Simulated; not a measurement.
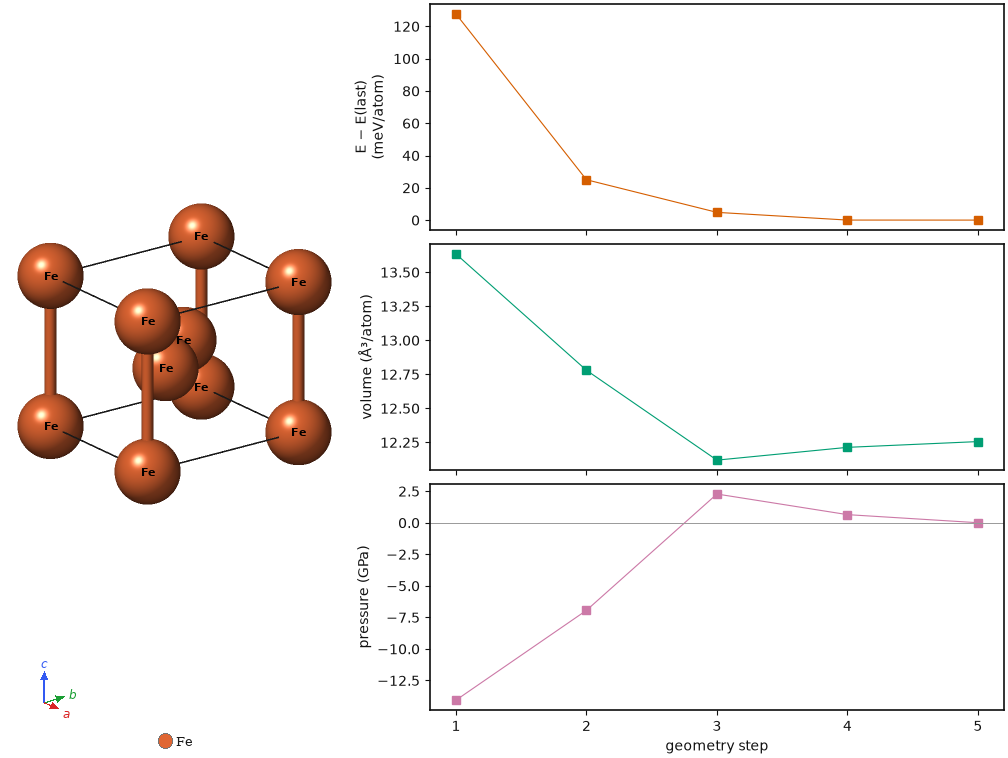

Beside the plot: the structure at the start.

History of a geometry optimisation. Atoms and cell relax. A closing SCF on a freshly chosen basis isn't drawn.

The run: Fe (P6/mmm, 3 atoms in the cell), by the program, DFT r2SCAN, scalar-relativistic, plane waves, PAW; cutoff 500 eV, 6×6×6 k-mesh, Gaussian smearing of 0.1 eV, collinear spins.

**How did it end, and what did it gain?**

The optimisation met its thresholds at geometry 5, counting the start as the first. The energy fell by about 130 meV/atom from the first step to the last. All forces vanish by symmetry, so only the cell moves.

**What happens to the cell?**

The volume shrinks from 13.6 to 12.3 Å³ per atom (−10 %), as the pressure goes from −14 GPa to about 0 GPa. The start was expanded.

The r2SCAN cell relaxation behind this (3 atoms in its input) needed 1.8 min of wall time on one thread (processor not recorded). The program was a development build.
